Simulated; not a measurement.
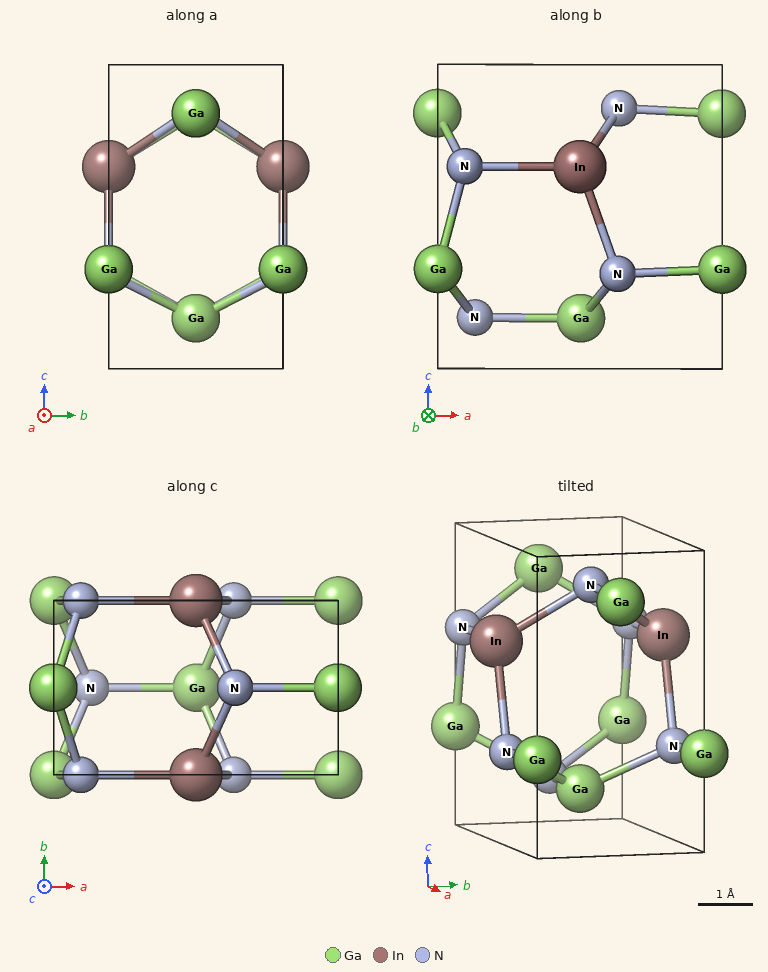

We look at a ball-and-stick model of the crystal along the a axis, along the b axis, along the c axis and slightly off an axis. The frame is the conventional unit cell; atoms at its boundary are shown with their periodic copies.

Lattice parameters: a = 5.322 Å, b = 3.263 Å, c = 5.693 Å, α = 90.00°, β = 90.12°, γ = 90.00°.

Convert the drawing into a table of Wyckoff sites, with free fractional coordinates to two decimals.

Space group Pm (No. 6).
| atom | site | x | y | z |
| --- | --- | --- | --- | --- |
| Ga | 1a | 0.00 | 0.00 | 0.33 |
| Ga | 1b | 0.00 | 0.50 | 0.84 |
| Ga | 1b | 0.50 | 0.50 | 0.17 |
| In | 1a | 0.50 | 0.00 | 0.66 |
| N | 1a | 0.63 | 0.00 | 0.31 |
| N | 1b | 0.64 | 0.50 | 0.86 |
| N | 1b | 0.13 | 0.50 | 0.17 |
| N | 1a | 0.10 | 0.00 | 0.66 |

The cell started as a structure type filled with these elements by a generator (whether the compound takes this form wasn't checked). Earlier steps of the study, as a rule a relaxation of our own, may have changed the cell and positions, so they can lie some per cent off the listed ones. An electronic-structure calculation with the program was run on it.
